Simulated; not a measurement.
**Run report: CuF2, geometry relaxation (part 3 of 3)**

The same run, continued: CuF2 (6 atoms in the cell); DFT, PBE, dispersion d3bjatm, plane waves, PAW, spin-polarised; cutoff 420 eV, 4×4×6 k-mesh, Methfessel–Paxton smearing of 0.01 eV, collinear spins. The structure is a generated one, with these elements put on the sites of a known structure type; it need not be a known phase.

Geometry of the input (Å; fractional positions):
```
4.7441  0.0000  0.0000
0.0000  4.7441  0.0000
0.0000  0.0000  3.1185
Cu 0.0000  0.0000  0.0000
Cu 0.5000  0.5000  0.5000
F  0.3040  0.3040  0.0000
F  0.6960  0.6960  0.0000
F  0.8040  0.1960  0.5000
F  0.1960  0.8040  0.5000
```

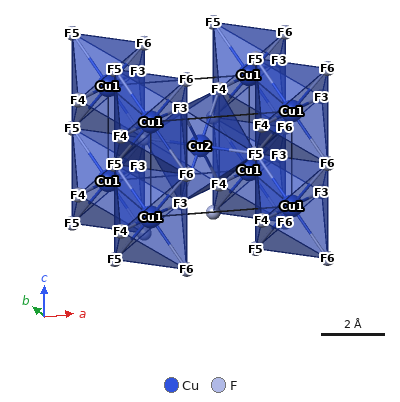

Figure 1. The geometry at step 8 of the log (polyhedral view of the cell of the calculation, seen slightly off an axis; polyhedra are completed across the faces of the cell; atoms are numbered from 1 in the order of the input).

Settings chosen away from the usual ones: scf.lower_state_search set to off; scf.occupations.method set to methfessel_paxton (from gaussian); scf.occupations.width set to 0.01 (from 0.0672); hamiltonian.dispersion set to d3bjatm.

Run time: the run behind this (6 atoms in its input) took 55 s (wall time) on one thread of Intel Xeon Platinum 8488C (Sapphire Rapids), with a peak memory of 0.49 GiB. The command was `dft run input.yaml --threads 1 --pin off --max-ram 2560MiB --backend cpu --events-out ev --progress --plain --runs-dir out`. The host was shared with other jobs. The program was a development build.
